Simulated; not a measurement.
# Os chain started as a zigzag, moments started antiparallel: one chain at several levels of theory

Aim: how far do the period, the moment and the conductance of the Os chain started as a zigzag, moments started antiparallel depend on the functional, the datasets and spin-orbit coupling, and at what cost?

Main program and level: unnamed code; DFT PBE, plane waves, PAW; relaxation of a chain's period, in the first sound run; inputs show where later runs differ.

### 1. The structure

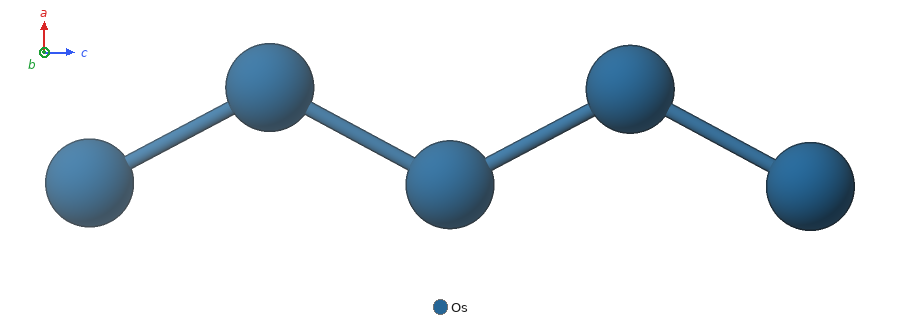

The cell as given, from the side, with the c axis across the page (osmium blue). 1×1×2 cells are drawn. Some periodic images of atoms are drawn too.

The cell holds 2 atoms: 2 Os. Its edges and angles: a = 9.000 Å, b = 7.500 Å, c = 4.831 Å, α = 90.0°, β = 90.0°, γ = 90.0°. Vacuum lies along a and b. The structure's axis is c.

### 2. Relaxing the period, level PBE, cutoff 420 eV

Band widths follow the bond lengths, so the chain is relaxed first. The atoms and the third cell vector are free; the box across stays fixed as vacuum. Moments are seeded so that a magnetic state can form if it lies lower. A Fermi-Dirac smearing is set since the result may be a metal. The pressure printed is a third of the stress's trace over the whole box, vacuum included; only the stress along the axis is relaxed.

input.yaml

```yaml
crystal:
  lattice:
    - [9.0, 0.0, 0.0]
    - [0.0, 7.5, 0.0]
    - [0.0, 0.0, 4.8314892281]
  atoms:
    - { symbol: Os, position: [0.428640322, 0.5, 0.0], spin: 1.5 }
    - { symbol: Os, position: [0.571359678, 0.5, 0.5], spin: -1.5 }
magnetization:
  spin_polarized: true
kpoints:
  mp_grid: { grid: [1, 1, 17] }
scf:
  occupations: { method: fermi_dirac, width: 0.05 }
hamiltonian:
  xc: pbe
relax:
  cell: { fix: [a, b, alpha, beta, gamma] }
  max_steps: 60
```

Launch:

```bash
> dft run input.yaml --threads 4 --pin off --max-ram 8192MiB --backend cpu --events-out ev --progress --plain --runs-dir out
```

Numbers of over 12 decimals in the logs are rounded to 6 here.

What it wrote:

```text
Engine: dft, aarch64-unknown-linux-gnu
Pseudopotentials: kind: paw
Pseudopotential: Os, paw, valence charge 16, recommended cutoff 420 eV (normal), Os.paw
Functional definition: PBE
  parameter kappa = 0.804
  parameter beta = 0.066725
  exchange = pbe_x(kappa = kappa, mu = beta*pi^2/3)
  correlation = pbe_c(beta = beta)
Crystal: 2 atoms, lattice volume = 326.126 Å³
Basis set: ecut = 420 eV, 6367 PW (Γ), exchange–correlation on 128×108×72 points (8 copies of the dense FFT grid, shifted against one another)
Bands: 22, of which v1, the nominal top of the filled ones, is band 16 counted from 1 (15 counted from 0)
Symmetry: 4 space group operations
Space group: Pmm2 (ITA 25), of the structure as read, at distance tolerance 6.9e-5 Å
Magnetic group: BNS 51.293 (UNI 391), of the structure as read, at distance tolerance 6.9e-5 Å
k-points: 9 of 17
Non-local potential: Os, projectors of the file, l = 0: 3, l = 1: 2, l = 2: 2, l = 3: 1
PAW form: soft (Blöchl's): semilocal exchange-correlation on the pseudo side does not see the compensation charge
PAW one-centre angular grid: Os, 590 points (default); XC on 64 Gauss nodes
Initial density: superposition of atomic densities (neutral atoms: chi_scale 0, normalization atom)
Starting moments: Σ|m| = 3 μB on 2 of 2 sites
Starting magnetic order: antiferromagnet; an inversion exchanges its spin sublattices: spin-degenerate at every k-point
Initial wavefunctions: pseudopotential atomic-orbital guess
Functional: x = pbe(κ = 0.804, μ = 0.219515), c = pbe(β = 0.066725)
SCF iter   1: F=—  HF=-22757.622115 eV  |F-HF|=—  |Δ(HF+E_count)|=         —  Δρ=9.65e-3 (↑9.65e-3 ↓9.65e-3)  dr2=1.75e0  dr2_m=8.33e-2  M=-0.000 μB ∫|m|=2.962 μB  β_m=0.30  ethr=3.10e-3  ⟨swp⟩=6.2  Hψ=1908  notcnv=0
Mixer restart at iter 1: flushing history
preconditioner: auto → LDOS  [metal: Δε(μ)=0.020 eV  Ē_g=3.294 eV  σ=0.050 eV  W_gap=0.10  n_scr=38 (ndim 8)  ℏωp=8.2 eV  f_vac=0.670  D(μ)=12.82/eV (n_scr^D=100)]
spin=Collinear: LDOS preconditioning applied to the charge; magnetization (m = ρ↑ − ρ↓) channel mixes plain (no charge-response kernel on spin).
SCF iter   2: F=—  HF=-22757.455308 eV  |F-HF|=—  |Δ(HF+E_count)|=   1.67e-1  Δρ=7.04e-3 (↑7.04e-3 ↓7.04e-3)  dr2=6.54e-1  dr2_m=6.13e-2  M=0.000 μB ∫|m|=3.028 μB  β_m=0.54  ethr=3.10e-3  ⟨swp⟩=2.0  Hψ=618  notcnv=0
SCF iter   3: F=—  HF=-22757.555101 eV  |F-HF|=—  |Δ(HF+E_count)|=   9.98e-2  Δρ=4.31e-3 (↑4.31e-3 ↓4.31e-3)  dr2=5.41e-2  dr2_m=3.27e-2  M=0.000 μB ∫|m|=3.246 μB  β_m=0.77  ethr=2.04e-3  ⟨swp⟩=2.2  Hψ=652  notcnv=0
SCF iter   4: F=—  HF=-22757.667166 eV  |F-HF|=—  |Δ(HF+E_count)|=         —  Δρ=3.39e-3 (↑3.39e-3 ↓3.39e-3)  dr2=1.79e-2  dr2_m=2.72e-2  M=0.000 μB ∫|m|=3.694 μB  β_m=0.77  ethr=1.69e-4  ⟨swp⟩=3.0  Hψ=920  notcnv=0
Mixer restart at iter 4: flushing history
SCF iter   5: F=—  HF=-22757.684092 eV  |F-HF|=—  |Δ(HF+E_count)|=   1.69e-2  Δρ=1.63e-3 (↑1.63e-3 ↓1.63e-3)  dr2=3.04e-3  dr2_m=6.75e-3  M=0.000 μB ∫|m|=3.814 μB  β_m=0.88  ethr=5.60e-5  ⟨swp⟩=2.0  Hψ=756  notcnv=0
SCF iter   6: F=—  HF=-22757.691020 eV  |F-HF|=—  |Δ(HF+E_count)|=   6.93e-3  Δρ=6.47e-4 (↑6.47e-4 ↓6.47e-4)  dr2=3.00e-3  dr2_m=7.17e-4  M=0.000 μB ∫|m|=3.901 μB  β_m=0.81  ethr=9.51e-6  ⟨swp⟩=2.0  Hψ=764  notcnv=0
SCF iter   7: F=—  HF=-22757.690966 eV  |F-HF|=—  |Δ(HF+E_count)|=   5.40e-5  Δρ=3.97e-4 (↑3.97e-4 ↓3.97e-4)  dr2=2.00e-4  dr2_m=3.49e-4  M=0.000 μB ∫|m|=3.927 μB  β_m=0.91  ethr=9.38e-6  ⟨swp⟩=2.0  Hψ=724  notcnv=0
SCF iter   8: F=—  HF=-22757.691806 eV  |F-HF|=—  |Δ(HF+E_count)|=   8.40e-4  Δρ=2.06e-4 (↑2.05e-4 ↓2.06e-4)  dr2=9.83e-5  dr2_m=8.94e-5  M=-0.000 μB ∫|m|=3.950 μB  β_m=0.95  ethr=6.24e-7  ⟨swp⟩=2.0  Hψ=744  notcnv=0
SCF iter   9: F=—  HF=-22757.691964 eV  |F-HF|=—  |Δ(HF+E_count)|=   1.58e-4  Δρ=5.42e-5 (↑5.42e-5 ↓5.42e-5)  dr2=5.73e-6  dr2_m=6.59e-6  M=-0.000 μB ∫|m|=3.964 μB  β_m=0.98  ethr=3.07e-7  ⟨swp⟩=2.0  Hψ=722  notcnv=0
SCF iter  10: F=—  HF=-22757.691976 eV  |F-HF|=—  |Δ(HF+E_count)|=   1.13e-5  Δρ=1.78e-5 (↑1.77e-5 ↓1.78e-5)  dr2=7.18e-7  dr2_m=6.83e-7  M=0.000 μB ∫|m|=3.965 μB  β_m=0.96  ethr=1.79e-8  ⟨swp⟩=2.0  Hψ=744  notcnv=0
SCF iter  11: F=—  HF=-22757.691975 eV  |F-HF|=—  |Δ(HF+E_count)|=   1.19e-7  Δρ=5.53e-6 (↑5.53e-6 ↓5.52e-6)  dr2=8.13e-8  dr2_m=6.83e-8  M=-0.000 μB ∫|m|=3.963 μB  β_m=0.97  ethr=2.24e-9  ⟨swp⟩=2.0  Hψ=698  notcnv=0
SCF iter  12: F=—  HF=-22757.691975 eV  |F-HF|=—  |Δ(HF+E_count)|=   1.05e-8  Δρ=1.51e-6 (↑1.51e-6 ↓1.51e-6)  dr2=7.18e-9  dr2_m=5.32e-9  M=0.000 μB ∫|m|=3.963 μB  β_m=0.98  ethr=2.54e-10  ⟨swp⟩=2.0  Hψ=698  notcnv=0
SCF iter  13: F=-22757.691975 eV  HF=-22757.691975 eV  |F-HF|=2.62e-10  |Δ(HF+E_count)|=   4.63e-9  Δρ=6.27e-7 (↑6.27e-7 ↓6.18e-7)  dr2=1.16e-9  dr2_m=7.65e-10  M=0.000 μB ∫|m|=3.963 μB  ethr=2.24e-11  ⟨swp⟩=2.0  Hψ=1286  notcnv=0
SCF 1 converged in 13 iterations: F = -22757.691975 eV  dr2 = 1.16e-9
  greatest PAW one-centre occupation: 1.000 electrons in one spin orbital (limit 2), on the Os atom at site 1 (counted from 0), in its partial waves of l = 0
relax step   1: F+E_penalty+E_count = -22757.69197542 eV  Δ(F+E_penalty+E_count) = +0.000e0 eV  max|allowed force component| = 3.525e0 eV/Å  Δτ_max = 0.0000 Å  P = -3.640 GPa  Ω = 326.126 Å³  fix = [a, b, alpha, beta, gamma]  reactions: a -2.268, b -0.083 GPa  (13 SCF iters, dr2 threshold 1.00e-7 eV, accepted)
Crystal: 2 atoms, lattice volume = 319.156 Å³
Basis set: ecut = 420 eV, 6217 PW (Γ), exchange–correlation on 128×108×72 points (8 copies of the dense FFT grid, shifted against one another)
Initial density: handed on by an earlier stage of this run
Starting moments: Σ|m| = 3 μB on 2 of 2 sites; this step starts from the density that it was given
Initial wavefunctions: those handed on with the density
iter 1 solved again at ethr=5.47e-4 eV; its pass at ethr=3.10e-3 eV (dr2=1.75e-1 eV) is discarded
SCF iter   1: F=—  HF=-22758.734378 eV  |F-HF|=—  |Δ(HF+E_count)|=         —  Δρ=9.17e-3 (↑9.17e-3 ↓9.17e-3)  dr2=1.77e-1  dr2_m=1.67e-1  M=-0.000 μB ∫|m|=3.560 μB  β_m=0.30  ethr=5.47e-4  ⟨swp⟩=1.0  Hψ=2300  notcnv=0
preconditioner: auto → LDOS  [metal: Δε(μ)=0.076 eV  Ē_g=3.715 eV  σ=0.050 eV  W_gap=0.36  n_scr=38 (ndim 8)  ℏωp=8.3 eV  f_vac=0.704  D(μ)=7.31/eV (n_scr^D=42)]
spin=Collinear: LDOS preconditioning applied to the charge; magnetization (m = ρ↑ − ρ↓) channel mixes plain (no charge-response kernel on spin).
SCF iter   2: F=—  HF=-22758.752033 eV  |F-HF|=—  |Δ(HF+E_count)|=   1.77e-2  Δρ=6.50e-3 (↑6.50e-3 ↓6.50e-3)  dr2=7.70e-2  dr2_m=8.89e-2  M=-0.000 μB ∫|m|=3.575 μB  β_m=0.62  ethr=5.47e-4  ⟨swp⟩=2.0  Hψ=488  notcnv=0
[...]
relax step   5: F+E_penalty+E_count = -22760.94778489 eV  Δ(F+E_penalty+E_count) = -7.476e-1 eV  max|allowed force component| = 1.522e0 eV/Å  Δτ_max = 0.1479 Å  P = -2.322 GPa  Ω = 271.699 Å³  energy of the carried Pulay correction = +1.876e-3 eV  fix = [a, b, alpha, beta, gamma]  reactions: a -1.109, b -0.151 GPa  (14 SCF iters, dr2 threshold 2.00e-7 eV, accepted)
[...]
relax step   6: F+E_penalty+E_count = -22761.27383755 eV  Δ(F+E_penalty+E_count) = -3.261e-1 eV  max|allowed force component| = 7.195e-1 eV/Å  Δτ_max = 0.0021 Å  P = -0.022 GPa  Ω = 255.832 Å³  energy of the carried Pulay correction = +2.490e-3 eV  fix = [a, b, alpha, beta, gamma]  reactions: a +0.493, b -0.153 GPa  (10 SCF iters, dr2 threshold 2.00e-7 eV, accepted)
[...]
relax step   7: F+E_penalty+E_count = -22761.27231821 eV  Δ(F+E_penalty+E_count) = +1.519e-3 eV  max|allowed force component| = 7.783e-1 eV/Å  Δτ_max = 0.0473 Å  P = -0.170 GPa  Ω = 248.292 Å³  energy of the carried Pulay correction = +2.793e-3 eV  fix = [a, b, alpha, beta, gamma]  (10 SCF iters, dr2 threshold 2.00e-7 eV, rejected (line search))
[...]
relax step   8: F+E_penalty+E_count = -22761.29726654 eV  Δ(F+E_penalty+E_count) = -2.343e-2 eV  max|allowed force component| = 2.919e-2 eV/Å  Δτ_max = 0.0224 Å  P = -0.056 GPa  Ω = 252.062 Å³  energy of the carried Pulay correction = +2.640e-3 eV  fix = [a, b, alpha, beta, gamma]  reactions: a -0.019, b -0.155 GPa  (10 SCF iters, accepted)
[...]
relax step   9: F+E_penalty+E_count = -22761.29728529 eV  Δ(F+E_penalty+E_count) = -1.875e-5 eV  max|allowed force component| = 5.658e-3 eV/Å  Δτ_max = 0.0007 Å  P = -0.068 GPa  Ω = 251.997 Å³  energy of the carried Pulay correction = +2.643e-3 eV  fix = [a, b, alpha, beta, gamma]  reactions: a -0.047, b -0.156 GPa  (7 SCF iters, dr2 threshold 5.32e-8 eV, accepted)
Basis set: ecut = 420 eV, 4927 PW (Γ), exchange–correlation on 128×108×50 points (8 copies of the dense FFT grid, shifted against one another)
Initial wavefunctions: pseudopotential atomic-orbital guess (no wavefunctions were taken with the density)
iter 1 solved again at ethr=8.21e-7 eV; its pass at ethr=3.10e-3 eV (dr2=2.63e-4 eV) is discarded
SCF iter   1: F=—  HF=-22761.294573 eV  |F-HF|=—  |Δ(HF+E_count)|=         —  Δρ=1.07e-4 (↑1.07e-4 ↓1.07e-4)  dr2=1.77e-5  dr2_m=1.13e-11  M=-0.000 μB ∫|m|=0.000 μB  β_m=0.65  ethr=8.21e-7  ⟨swp⟩=3.0  Hψ=2778  notcnv=0
preconditioner: auto → LDOS  [metal: Δε(μ)=0.117 eV  Ē_g=4.719 eV  σ=0.050 eV  W_gap=0.44  n_scr=8 (ndim 8)  ℏωp=9.4 eV  f_vac=0.684  D(μ)=2.88/eV (n_scr^D=10)]
spin=Collinear: LDOS preconditioning applied to the charge; magnetization (m = ρ↑ − ρ↓) channel mixes plain (no charge-response kernel on spin).
SCF iter   2: F=—  HF=-22761.294461 eV  |F-HF|=—  |Δ(HF+E_count)|=   1.12e-4  Δρ=3.76e-5 (↑3.76e-5 ↓3.76e-5)  dr2=3.13e-6  dr2_m=4.21e-12  M=-0.000 μB ∫|m|=0.000 μB  β_m=0.56  ethr=5.53e-8  ⟨swp⟩=2.6  Hψ=642  notcnv=0
SCF iter   3: F=—  HF=-22761.294463 eV  |F-HF|=—  |Δ(HF+E_count)|=   1.77e-6  Δρ=1.05e-5 (↑1.05e-5 ↓1.05e-5)  dr2=5.71e-7  dr2_m=1.47e-12  M=-0.000 μB ∫|m|=0.000 μB  β_m=0.76  ethr=9.79e-9  ⟨swp⟩=1.2  Hψ=442  notcnv=0
SCF iter   4: F=—  HF=-22761.294463 eV  |F-HF|=—  |Δ(HF+E_count)|=   3.35e-7  Δρ=1.65e-6 (↑1.65e-6 ↓1.65e-6)  dr2=2.78e-8  dr2_m=2.24e-13  M=-0.000 μB ∫|m|=0.000 μB  β_m=0.72  ethr=1.78e-9  ⟨swp⟩=2.3  Hψ=594  notcnv=0
SCF iter   5: F=—  HF=-22761.294463 eV  |F-HF|=—  |Δ(HF+E_count)|=   1.70e-8  Δρ=4.75e-7 (↑4.74e-7 ↓4.75e-7)  dr2=2.68e-9  dr2_m=1.06e-13  M=-0.000 μB ∫|m|=0.000 μB  β_m=0.74  ethr=8.68e-11  ⟨swp⟩=2.2  Hψ=640  notcnv=0
SCF iter   6: F=—  HF=-22761.294463 eV  |F-HF|=—  |Δ(HF+E_count)|=   1.90e-9  Δρ=1.58e-7 (↑1.58e-7 ↓1.58e-7)  dr2=2.88e-10  dr2_m=3.74e-14  M=-0.000 μB ∫|m|=0.000 μB  β_m=0.72  ethr=8.39e-12  ⟨swp⟩=2.0  Hψ=540  notcnv=0
SCF iter   7: F=—  HF=-22761.294463 eV  |F-HF|=—  |Δ(HF+E_count)|=  1.56e-10  Δρ=4.16e-8 (↑4.05e-8 ↓4.16e-8)  dr2=2.06e-11  dr2_m=1.33e-14  M=-0.000 μB ∫|m|=0.000 μB  β_m=0.81  ethr=1.00e-12  ⟨swp⟩=2.0  Hψ=542  notcnv=0
SCF iter   8: F=-22761.294463 eV  HF=-22761.294463 eV  |F-HF|=3.64e-12  |Δ(HF+E_count)|=  2.18e-11  Δρ=2.18e-8 (↑2.18e-8 ↓2.08e-8)  dr2=1.51e-11  dr2_m=2.17e-15  M=-0.000 μB ∫|m|=0.000 μB  ethr=1.00e-12  ⟨swp⟩=4.7  Hψ=1598  notcnv=0
the starting moments were not kept: the SCF closed with an absolute magnetisation of 8.7e-7 μB, where they sum to 3 μB in size (2 sites). That is at most 0.1 of that sum. Measured as dr2_m measures the in/out step, that magnetisation stands 1.4e-13 eV from none, at or under the dr2_threshold of 2.0e-11 eV: it is no larger than a step whose dr2_m would equal this threshold.
SCF 10 converged in 8 iterations: F = -22761.294463 eV  dr2 = 1.51e-11
relax step  10: F+E_penalty+E_count = -22761.29446308 eV  Δ(F+E_penalty+E_count) = +2.822e-3 eV  max|allowed force component| = 5.470e-3 eV/Å  Δτ_max = 0.0000 Å  P = -0.069 GPa  Ω = 251.997 Å³  fix = [a, b, alpha, beta, gamma]  reactions: a -0.046, b -0.155 GPa  stress off target by 6.47e-3 GPa on what of the cell is left free  SCF on the basis re-selected at this cell (its energy is not comparable with the rows above)  (8 SCF iters)
basis re-selected at this cell: Δ(F+E_penalty+E_count) = +2.822e-3 eV, ΔP = -0.001 GPa vs the last step (what re-selecting the basis moved, of the pressure what is left beyond the Pulay correction that the steps carried, after the strain that the cell walked since its last selection, with what the two solves' SCF thresholds leave and, on support functions, any second-order correction that the steps lacked; it is no measure of the basis error at this ecutwfc). The dense FFT grid was sized anew with the basis: this SCF ran on 64×54×25 points, the steps before it on 64×54×36, so part of this shift can come from that change (see relax.cell in the input reference). [rest of the remark cut]
SCF converged after 8 iterations
Magnetization: -0.0000 μB (16.0000 up, 16.0000 down)
Absolute magnetization: 0.0000 μB (∫|ρ↑−ρ↓|, with the PAW one-centre terms)
Spin contamination: 0.0000 ħ² per cell (⟨S²⟩ above its minimum at these occupations)
Per-site moments (μB) at R_I (Å): [(-1.9729081646941275e-7, 0.922266), (-2.6237191676720094e-7, 0.922266)]
Free energy (F): -22761.294463 eV
Harris-Foulkes:  -22761.294463 eV  (|F-HF|=3.64e-12)
Internal energy: -22761.269703 eV  (E = F + TS)
E sigma→0 (E₀):  -22761.282083 eV
Entropy (-TS):   -0.024760 eV (-12.380 meV/atom)
Fermi energy:    -0.865700 eV
--- Per-component energies (eV) ---
  E_band       = -962.221511
  E_kinetic    = 1119.994927
  E_local      = -8799.377909  (includes V_loc(G=0)·N_el)
  E_nonlocal   = 1.303136
  E_hartree    = 3846.624982
  E_xc         = -525.491855
  E_vxc        = -556.910289  (∫ρ·V_xc dr)
  E_paw        = -18024.669807  (= ΣΔE_a)
  E_vpaw       = -420.481204  (= ΣTr[D̂ρ^β])
  E_aug_tail   = -0.000139  (compensation charges beyond the density's cutoff)
  E_ewald      = -379.653039
  E_smearing   = -0.024760  (= −TS)
  E_closure    = 0.000000  (closes the sum)
  Σ components = -22761.294463   (vs F -22761.294463, Δ=0.00e0)
--- Forces (eV/Å), atoms counted from 1 ---
  atom   1  Os     0.00547254    -0.00000000     0.00000000
  atom   2  Os    -0.00546723     0.00000000    -0.00000000
  max |Σ_I F_I| component: 5.31e-6 eV/Å
--- Stress (GPa, compression-positive) ---
       -0.046143      -0.000000      -0.000000
       -0.000000      -0.155177       0.000000
       -0.000000       0.000000      -0.006469
  P = ⅓ Tr σ = -0.0693 GPa (-0.693 kbar)
--- Relaxed structure (9 steps of the walk, 8 accepted, 1 SCFs on fresh bases) ---
  F+E_penalty+E_count = -22761.29446308 eV   max|allowed force component| = 5.470e-3 eV/Å   (the final SCF, on the basis selected at the relaxed cell)
  cell:  # Å, volume = 251.9971 Å³
    - [9.0, 0, 0]
    - [0, 7.5, 0]
    - [0, 0, 3.733290]
  atoms:
    - { symbol: Os, position: [0.431632, 0.5, 0] }
    - { symbol: Os, position: [0.568368, 0.5, 0.5] }
```

Run time: 49 s. Hardware: 4 threads of Arm Neoverse V2, shared host; peak memory 0.61 GiB; 3.1 min of CPU time.

The steps of the relaxation:

| step | energy less that of the first step (eV) | largest force component (eV/Å) | pressure (GPa) | volume (Å³) |
| --- | --- | --- | --- | --- |
| 1 | 0.0000 | 3.5249 | -3.64 | 326.13 |
| 2 | -1.1262 | 0.5829 | -2.57 | 319.16 |
| 3 | -1.8581 | 0.2842 | -2.38 | 303.26 |
| 4 | -2.5082 | 1.9941 | -1.33 | 287.69 |
| 5 | -3.2558 | 1.5218 | -2.32 | 271.70 |
| 6 | -3.5819 | 0.7195 | -0.02 | 255.83 |
| 7 | -3.5803 | 0.7783 | -0.17 | 248.29 |
| 8 | -3.6053 | 0.0292 | -0.06 | 252.06 |
| 9 | -3.6053 | 0.0057 | -0.07 | 252.00 |
| 10* | -3.6025 | 0.0055 | -0.07 | 252.00 |

Relaxation steps marked * repeat the geometry before them on a plane-wave basis chosen anew for their cell, so energy and pressure can jump there. Relaxation step 7 was tried and not accepted.

Forces are held to the 4 operations that the run works with; a distortion that breaks them can't arise in this run.

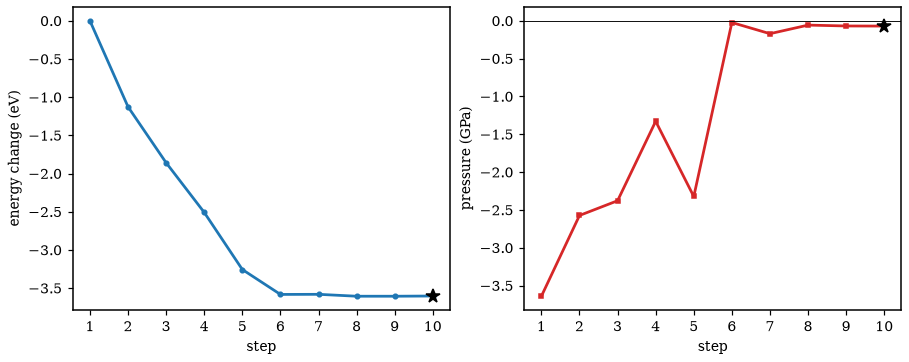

Energy and pressure along the relaxation. Stars mark steps on a basis chosen anew.

```csv
cell as run,before,after,change
c (Å),4.831,3.733,-22.7 %
```

The atoms that moved most (Å, along periodic axes as changes of fractional coordinates times the final cell, across vacuum about the mean position):

```csv
atom,dx,dy,dz,length
Os1,0.027,0.000,0.000,0.027
Os2,-0.027,0.000,0.000,0.027
```

Final coordinates:

```xyz
2
Lattice="9.0000 0.0000 0.0000 0.0000 7.5000 0.0000 0.0000 0.0000 3.7333" Properties=species:S:1:pos:R:3
Os    3.8847    3.7500    0.0000
Os    5.1153    3.7500    1.8666
```

Numbers from this step:

```yaml
energy_at_zero_smearing: -22761.2821 eV
cell_length_along_the_wire: 3.733 Å
```

The cell's length comes to 3.733 Å with no moment. That is -23 % against the start, more than a small adjustment.

[end of part 1 of 4]

[Logs are printed without paths, hosts, clocks, repeated set-up lines and the standing remarks that a program may print on its own settings, such as how far it seeks lower states.]

[Hosts, paths, dates, database ids (printed as entryN), source tags and the programs' standing remarks are cut or masked in the printed files.]
